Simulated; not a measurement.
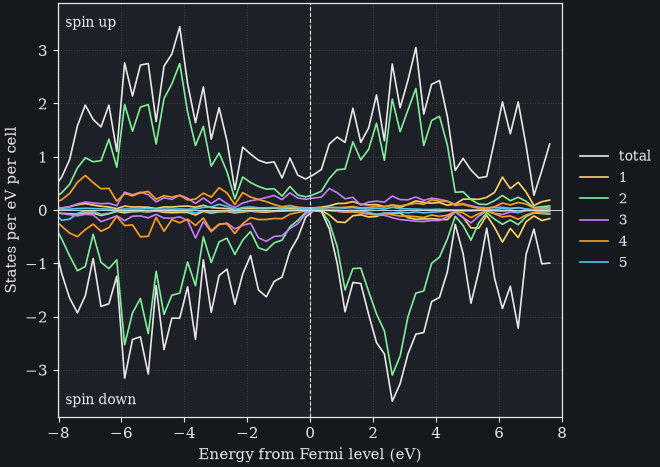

Density of states. Energies are counted from the Fermi level. The partial curves are projected on Löwdin-orthogonalised atomic shells. Spin-down states are drawn negative.

The material is Mn₃SnN, space group P1 (No. 1), 5 atoms in the cell; a = 4.02 Å, b = 4.06 Å, c = 3.99 Å, α = 89.74°, β = 90.89°, γ = 89.18°.

Computed with an electronic-structure code: DFT with PBE, PAW plane waves, Ueff = 6.67 eV on Mn d, spin-polarised, 5×5×5 k mesh, Fermi-Dirac smearing of 0.1 eV.

Assign each number in the legend. The candidates: Mn 3d, Mn 4s, N 2p, Sn 5p, Sn 5s.

1 is Mn 4s; 2 is Mn 3d; 3 is Sn 5p; 4 is N 2p; 5 is Sn 5s.

What is the density of states at the Fermi level?

It is a metal. The density of states at the Fermi level is about 0.69 per eV and cell (mean within 0.25 eV), or 0.14 per atom.

This magnetic state lies 38 meV an atom above the lowest one found. The atoms aren't at rest in this cell (largest force 2.0 eV/Å), so the relaxed material can differ. The cell is at 26 GPa in this functional.

Timing: the run behind this (5 atoms in its input) took 86 s on one thread of Intel Xeon Platinum 8375C (Ice Lake). The command was `dft run input.yaml --threads 1 --pin off --max-ram 2560MiB --backend cpu --events-out ev --progress --plain --runs-dir out`. The host was shared with other jobs. The program was a development build.
